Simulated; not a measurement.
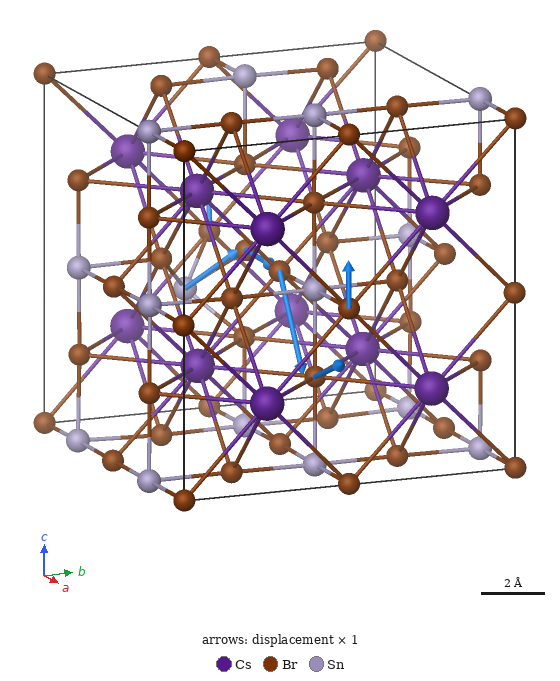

A relaxation of a defect cell of composition Cs₈Br₂₅Sn₈ (cell charge +1). The starting structure is drawn; blue arrows show the displacements, at their true length.

A ball-and-stick model of the cell of the calculation (origin shifted), seen slightly off an axis.

All numbers below come from DFT, PBEsol, PAW, plane waves. Set-up: plane-wave cutoff 420 eV; k-point mesh 1 × 1 × 1; mesh shifted by (0.25, 0.25, 0.25); no spin polarisation; atoms relaxed in a fixed cell; force threshold 0.03 eV/Å; at most 80 steps.

Question: Which element moves most?

Answer: Bromine: up to 3.62 Å, against 2.29 Å for tin.

Question: What happened in the run?

Answer: After 47 geometry steps the energy has fallen by 7.996 eV per cell of the calculation. Largest force component: 6.4 eV/Å at the start, 0.017 eV/Å at the end. A Br atom moves most: 3.62 Å along [2 0 −3]. By element the largest moves are Br 3.62 Å, Sn 2.29 Å, Cs 0.61 Å. The cell doesn't change. Some distances before and after: Br–Sn 6.405 → 2.820 Å, Br–Br 2.894 → 5.811 Å, Cs–Sn 2.442 → 5.273 Å, Br–Cs 4.082 → 6.791 Å. New near contacts form: Br–Cs (4.96 → 3.91 Å), Br–Cs (4.97 → 3.74 Å), Br–Cs (4.98 → 3.92 Å), Br–Cs (5.00 → 3.89 Å). Near contacts open: Br–Cs (4.04 → 5.70 Å), Br–Cs (4.07 → 5.51 Å), Br–Cs (4.08 → 6.42 Å), Br–Cs (4.08 → 6.50 Å). Among the angles between lasting bonds that change: Cs–Br–Sn 144.4° → 87.6°, Cs–Br–Cs 89.7° → 141.0°, Cs–Br–Sn 145.2° → 94.3°.

Limits of the set-up: the cell is charged, on a uniform background, and energies carry no finite-size correction.

Cost: the PBEsol relaxation behind this (41 atoms in its input) took 8.4 min on 7 threads of Arm Neoverse V2. Launch command: `dft run in.yaml --threads 7 --pin off --max-ram 13300MiB --runs-dir r --events-out ev --progress --plain`. The host was shared with other jobs. The program was a development build.
